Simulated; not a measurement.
Sn

The calculation's input:

```
crystal:
  lattice:
    - [0.0, 2.4357768229, 2.4357768229]
    - [2.4357768229, 0.0, 2.4357768229]
    - [2.4357768229, 2.4357768229, 0.0]
  atoms:
    - { symbol: Sn, position: [0.0, 0.0, 0.0] }
hamiltonian:
  xc: rpbe
  pseudopotentials:
    kind: paw
    paw:
      Sn: "pseudopotentials/Sn.paw"
basis:
  ecutwfc: 420
  fft_grid_basis: typed
kpoints:
  mp_grid: { grid: [13, 13, 13], shift: [0, 0, 0] }
magnetization:
  spin_polarized: false
scf:
  occupations: { method: fermi_dirac, width: 0.1 }
  lower_state_search: "off"
output:
  stress: true
  write_density: true
  write_potential: true
  elf: true
  volumetric_format: npy
```

Command:

```sh
dft run input.yaml --threads 2 --pin off --max-ram 5120MiB --backend cpu --events-out ev --progress --plain --runs-dir out
```

Below, planes, directions and counts refer to the conventional cell (a = 4.87 Å, b = 4.87 Å, c = 4.87 Å, α = 90.00°, β = 90.00°, γ = 90.00°).

Space group Fm-3m; set up as Sn, fcc; a generated structure, not necessarily the stable one; a base cell at its own volume.

The calculation used DFT, RPBE, plane waves (420 eV) with PAW, scalar-relativistic.

> Predict the valence pseudo-density and electron localisation function between the atoms.

Sn–Sn (3.44 Å): ρ is about 0.13 e/Å³ halfway; the ELF is about 0.30 at the midpoint.

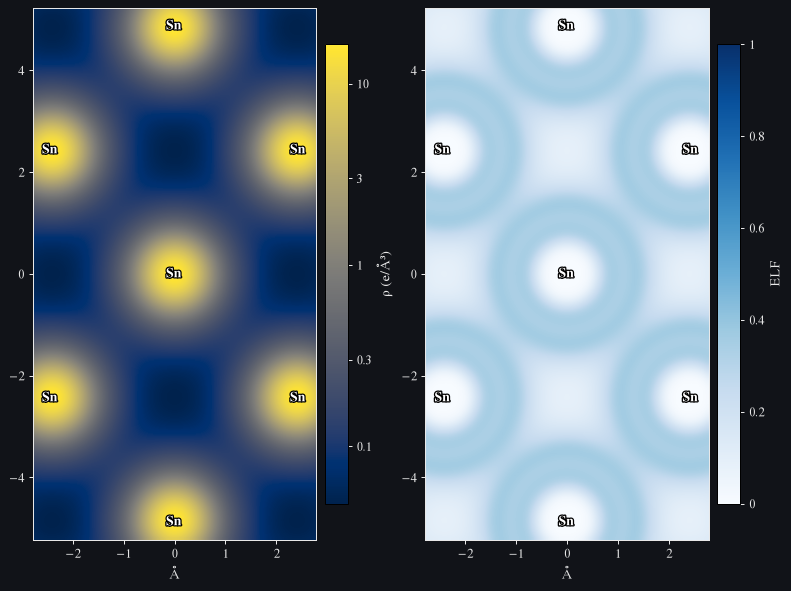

Computed valence pseudo-density and electron localisation function on the (100) plane of the conventional cell, in this order. 

The density is the valence pseudo-density of a PAW calculation; it isn't the true density close to the nuclei.

Run time: the RPBE equation of state behind this needed 1.5 s of wall time on 2 threads of Intel Xeon Platinum 8488C (Sapphire Rapids). The host was shared, and the program was a development build.
